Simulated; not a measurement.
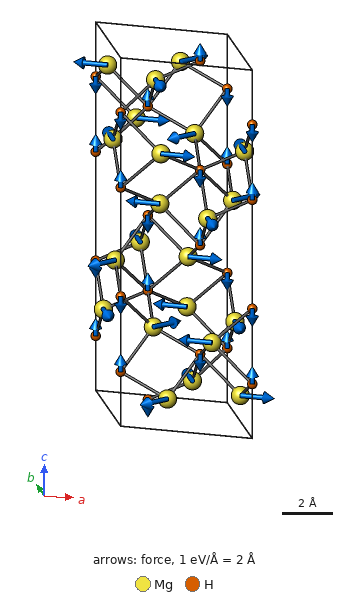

Starting geometry of crystalline Mg3H2 (built on the corundum_167 type) (coarse preliminary run) with the computed forces as blue arrows. Style: ball-and-stick. Shown: the conventional cell (3 times the calculation's cell), slightly off an axis. Lengths and directions refer to the drawn axes.

Case: corundum type (R-3c, No. 167).

Theory: DFT PBE, scalar-relativistic, plane waves, PAW. Set-up: plane-wave cutoff 420 eV; k-point mesh 6 × 6 × 6; occupations gaussian; smearing width 0.1 eV; no spin polarisation; cell and atoms relaxed; force threshold 0.04 eV/Å; at most 70 steps.

> Is this structure relaxed? If not, where do the atoms go?

It isn't relaxed: the largest force vector, on Mg atoms, is 0.73 eV/Å. The final displacements follow the starting forces only in part (cosine between the two patterns 0.76). The largest moves relative to the cell, 0.36 Å, are those of H atoms. By element the largest moves are H 0.36 Å, Mg 0.15 Å. Cell: a = b 5.603 → 5.542 Å (−1.1 %), c 15.298 → 15.561 Å (+1.7 %). Volume −0.5 %. Some distances before and after: H–Mg 2.184 → 2.299 Å, H–Mg 2.321 → 2.214 Å. The space group stays R-3c (No. 167). The energy falls by 67.1 meV per atom in 7 accepted moves (9 points after the start). The largest force component goes from 0.73 to 0.021 eV/Å. The pressure goes from 0.97 to 0.01 GPa. The line search rejected the trial step at point 6 of the run, counted from 0. At 1 point the geometry stayed and the basis and grid were re-selected for the new cell (energy shift of less than 0.05 meV per atom at most each time).

Run time: the PBE cell relaxation behind this (10 atoms in its input) took 92 s (wall time) on one thread of Arm Neoverse V1, with a peak memory of 0.46 GiB. The command was `dft run input.yaml --threads 1 --pin off --max-ram 2560MiB --backend cpu --events-out ev --progress --plain --runs-dir out`. The host was shared, and the program was a development build.
